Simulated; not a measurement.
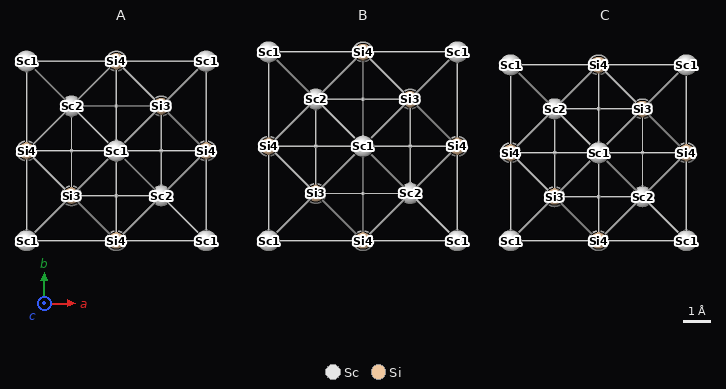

3 geometries from one relaxation of solid ScSi (a generated structure, set up in Fd-3m) (coarse preliminary run), in shuffled order. Style: ball-and-stick. Shown: the conventional cell (4 times the calculation's cell), along the c axis. Lengths and directions refer to the drawn axes.

Method: DFT PBE, scalar-relativistic, plane waves, PAW. Set-up: plane-wave cutoff 420 eV; k-point mesh 4 × 4 × 4; occupations gaussian; smearing width 0.1 eV; no spin polarisation; cell and atoms relaxed; force threshold 0.04 eV/Å; at most 70 steps.

**Order the frames from highest to lowest energy.**

B, A, C. They are steps 0, 1, 4, at +150 meV per atom, +14.8 meV per atom relative to the last. No atom moves by more than 0.005 Å relative to the cell. The drawn cell changes as follows: a = b = c 7.066 → 6.583 Å (−6.8 %); the volume changes by −19.2 %. Among the contacts that change: Sc1–Si4 3.533 → 3.291 Å, Sc1–Sc2 3.060 → 2.850 Å, Sc1–Si3 3.060 → 2.850 Å. The space group stays Fd-3m (No. 227). The energy falls by 150 meV per atom in 3 accepted moves (4 points after the start). All forces vanish by symmetry, so only the cell relaxes. The pressure goes from −9.68 to −0.18 GPa. At 1 point the geometry stayed and the basis and grid were re-selected for the new cell (energy shift of 0.4 meV per atom at most each time). Cost: 5.6 s on 1 thread of Arm Neoverse V2 (shared host), peak memory 0.33 GiB.
